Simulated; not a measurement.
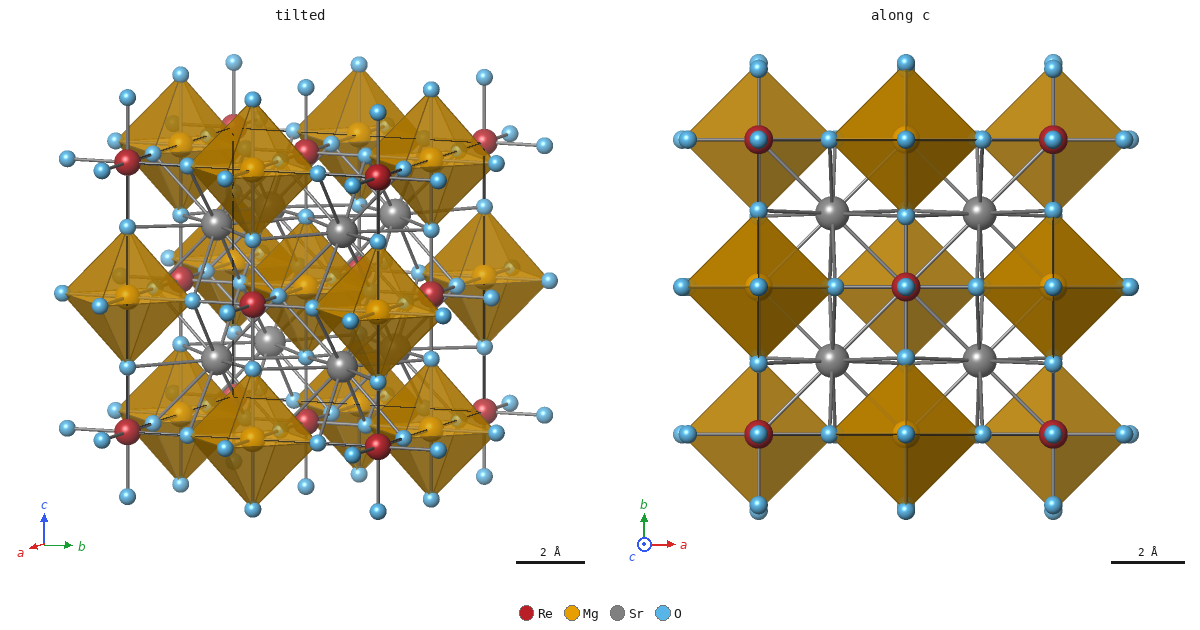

Polyhedral representation of a periodic structure, projected slightly off an axis and along the c axis. The frame is the conventional unit cell; atoms at its boundary are shown with their periodic copies. Some neighbours outside the box are added. Cell: a = 8.09 Å, b = 8.09 Å, c = 8.09 Å, α = 90.00°, β = 90.00°, γ = 90.00°.

The geometry is that of a generated cell, made by putting these elements into a known structure type (the compound may or may not exist in this form), without relaxation. A calculation with the program used it as input.

Summary of the structure:

It has the composition Sr$_{2}$MgReO$_{6}$. It belongs to space group Fm-3m (No. 225) and has a face-centred cubic lattice. Prototype: double perovskite (elpasolite, K₂NaAlF₆ type). One cell contains 8 Sr, 4 Mg, 4 Re, 24 O, 40 atoms in all. The polyhedra are MgO6 octahedra; they share no atoms with one another. The coordination shell of Re holds six O in an octahedral arrangement at about 1.9 Å. Mg bonds to six O in an octahedral arrangement at about 2.1 Å. The Sr atoms are each bonded to twelve O in a cuboctahedral arrangement at about 2.9 Å. O bonds to four Sr, one Re and one Mg in a distorted octahedral arrangement (about 2.9 Å to Sr, 1.9 Å to Re, 2.1 Å to Mg).

The calculation used DFT, PAW plane waves, PBE+U, spin-orbit, with plane waves up to 420 eV, k-points about 0.34 Å⁻¹ apart, Gaussian smearing of 0.012 eV, U = 3.86 eV and J = 0.63 eV on Re d, no moments seeded, so the run stays non-magnetic, spinor wavefunctions.

Predict the gap.

No gap: in this calculation bands cross the Fermi level.

How are the electrons shared out in a Bader analysis?

Sr +1.62 e; Mg +1.75 e; Re +2.66 e; O -1.27 e.

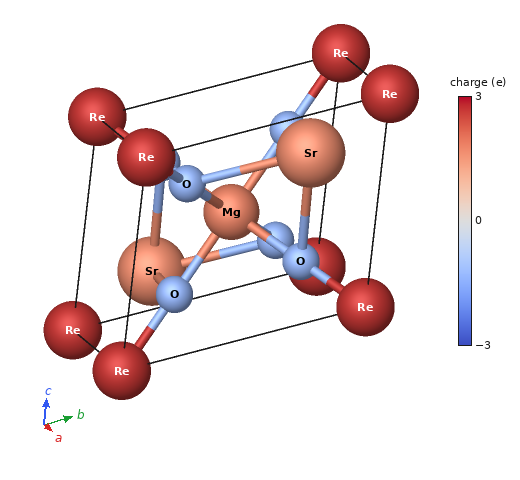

The atoms coloured by those charges. The run's cell of 10 atoms is drawn, so axes and origin can differ from the first picture.

Does this geometry sit at a stationary point of the energy?

No. The largest force is 0.41 eV/Å, on O. The pressure is -6.1 GPa, so the cell would contract.

The run behind this (10 atoms in its input) needed 80 s (wall time) on 4 threads (processor not recorded). The program was a development build.
